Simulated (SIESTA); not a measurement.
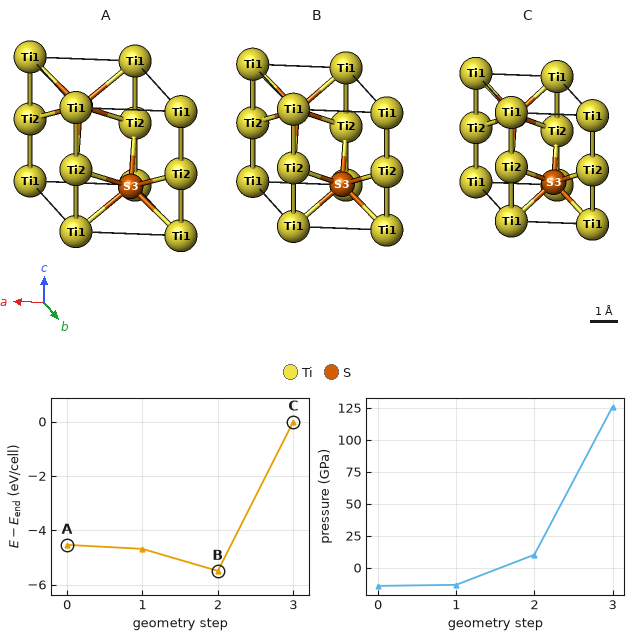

Frames of a relaxation of solid TiS (a generated structure, set up in P6_3/mmc), marked on the history of the run. A ball-and-stick model of the cell of the calculation, seen from a free direction.

The run lets cell and atoms move.

Method: Kohn-Sham DFT of a periodic cell, PBE, PseudoDojo 0.4 standard, converted to PSML (SIESTA 5.4.2).

The input:
```
SystemName                      TiS
SystemLabel                     TiS
NumberOfSpecies                 2
NumberOfAtoms                   4
%block ChemicalSpeciesLabel
  1  22 Ti
  2  16 S
%endblock ChemicalSpeciesLabel
%include structure.fdf

%block kgrid.MonkhorstPack
    6   0   0  0.0
    0   6   0  0.0
    0   0   4  0.0
%endblock kgrid.MonkhorstPack
XC.Functional                   GGA
XC.Authors                      PBE
PAO.BasisSize                   DZP
PAO.EnergyShift                 0.002 Ry
Mesh.Cutoff                     800 Ry
Spin                            polarized
%block DM.InitSpin
    1   1.000
    2  -0.500
    3   0.000
    4   0.000
%endblock DM.InitSpin
OccupationFunction              FD
ElectronicTemperature           0.05 eV
MaxSCFIterations                200
SCF.MustConverge                false
SCF.Mixer.Method                Pulay
SCF.Mixer.Weight                0.1
SCF.Mixer.History               10
SCF.DM.Tolerance                5.0e-05
SCF.H.Tolerance                 1.0e-03 eV
WriteForces                     true
Charge.Mulliken                 end
Charge.Hirshfeld                end
Charge.Voronoi                  end
SaveRho                         true
SaveElectrostaticPotential      true
MD.TypeOfRun                    Broyden
MD.Steps                        40
MD.MaxForceTol                  0.04 eV/Ang
MD.MaxDispl                     0.1 Ang
WriteCoorStep                   true
AtomCoorFormatOut               Fractional
MD.VariableCell                 true
MD.MaxStressTol                 0.1 GPa
Target.Pressure                 2 GPa
```

Launched with:
```bash
siesta TiS.fdf > TiS.out 2>&1
```

> Describe the path.

The run was cut off at its time limit before the relaxation converged, so the last structure is only a point on the way. Over 3 geometry steps the energy rises by 4.535 eV per cell of the calculation. With the target pressure of 2 GPa, the enthalpy E + pV changes by +4.059 eV per cell of the calculation. The largest force component goes from 0.069 to 1.4 eV/Å. Pressure: −14.14 GPa at the start and 125.96 GPa at the end. The largest moves relative to the cell, 0.036 Å, are those of S atoms. Ti stays in place. The drawn cell changes as follows: a = b 4.045 → 3.127 Å (−22.7 %), c 5.638 → 4.934 Å (−12.5 %); the volume changes by −47.7 %. Some distances before and after: Ti–Ti 4.045 → 3.127 Å, S–Ti 2.728 → 2.167 Å, S–Ti 2.728 → 2.207 Å, Ti–Ti 2.819 → 2.467 Å. Bond angles that change, for instance: Ti–S–Ti 62.2° → 68.7°, Ti–S–Ti 95.7° → 90.2°, Ti–S–Ti 95.7° → 92.4°. The space group (tolerance 0.01 Å) goes from P6_3/mmc (No. 194) to P-3m1 (No. 164). The run took 34 min on 1 thread of Arm Neoverse V1, with other jobs on the host, peak memory 0.74 GiB. From step 0 to 2: volume −25.3 %, energy −0.961 eV per cell of the calculation. From step 2 to 3: S atoms move most (0.02 Å), volume −30.0 %, energy +5.495 eV per cell of the calculation.

| step | E − E(0), meV/atom | largest force component, eV/Å | pressure, GPa | volume, Å³/atom |
| --- | --- | --- | --- | --- |
| 0 | 0.00 | 0.0690 | -14.14 | 19.976 |
| 1 | -37.13 | 0.0505 | -13.34 | 19.582 |
| 2 | -240.15 | 0.2457 | 10.22 | 14.927 |
| 3 | 1133.65 | 1.4400 | 125.96 | 10.447 |
